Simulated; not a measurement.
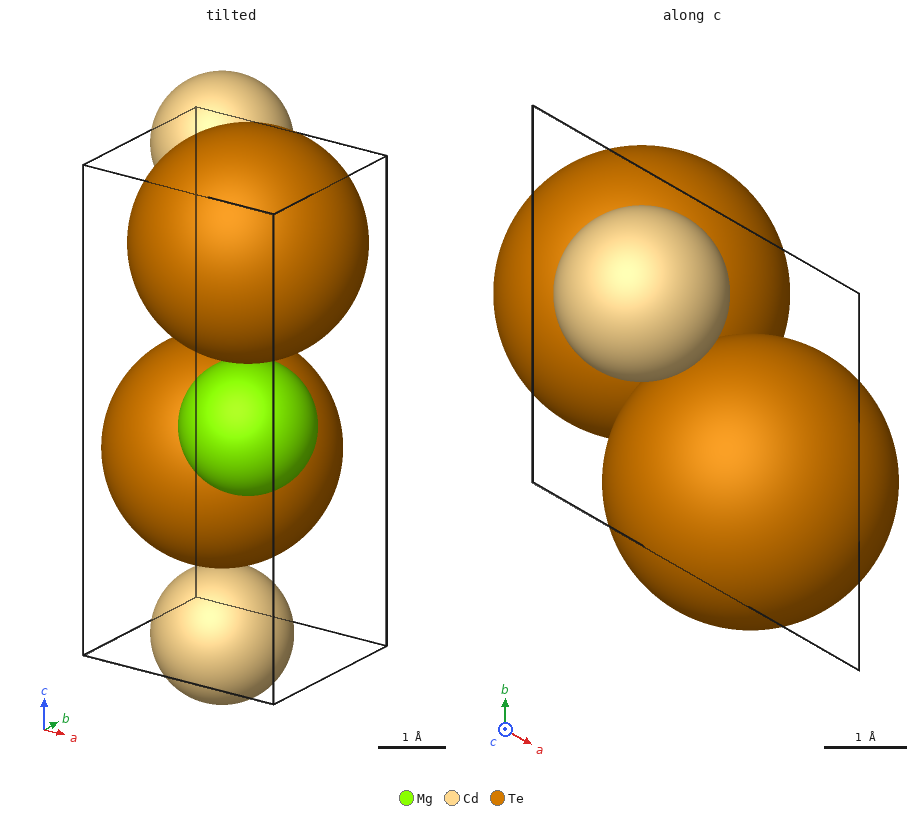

An orthographic space-filling view of the structure, slightly off an axis and along the c axis. Lines trace the edges of the conventional unit cell.

MgCdTe2, space group P3m1 (No. 156), a = 4.644 Å, b = 4.644 Å, c = 7.576 Å, α = 90.00°, β = 90.00°, γ = 120.00°. The initial geometry was a structure type filled with these elements by a generator (whether the compound takes this form wasn't checked). Earlier steps of the study, as a rule a relaxation of our own, may have changed the cell and positions, so they can lie some per cent off the listed ones. It was run through an electronic-structure code as a DFT input.

This one geometry was computed with an electronic-structure code (DFT, plane waves, PAW) at three levels of theory: r2SCAN, PBE with spin-orbit coupling and PBE.

> How does the band gap change with the level of theory?

PBE with spin-orbit coupling: a gap of 0.99 eV, direct; PBE: a gap of 1.25 eV, direct; r2SCAN: a gap of 1.76 eV, direct.

> Collect the results in a table.

| level | cutoff (eV) | k-mesh of the run's cell | gap (eV) | pressure (GPa) |
| --- | --- | --- | --- | --- |
| r2SCAN | 500 | 6×6×4 | 1.76 | -0.9 |
| PBE with spin-orbit coupling | 420 | 6×6×4 | 0.99 | 0.0 |
| PBE | 420 | 6×6×4 | 1.25 | 0.0 |

Gaps are taken on the k-mesh, the band path or extra points of each run.

Wall times with 4 atoms in the input: PBE single point, 59 s; r2SCAN single point, 92 s; PBE single point with spin-orbit coupling, 1.8 min. They ran on one thread of Intel Xeon 6975P-C (Granite Rapids). Launch command: `dft run input.yaml --threads 1 --pin off --max-ram 2560MiB --backend cpu --events-out ev --progress --plain --runs-dir out`. This isn't a like-for-like benchmark. The hosts were shared, and the program was a development build.
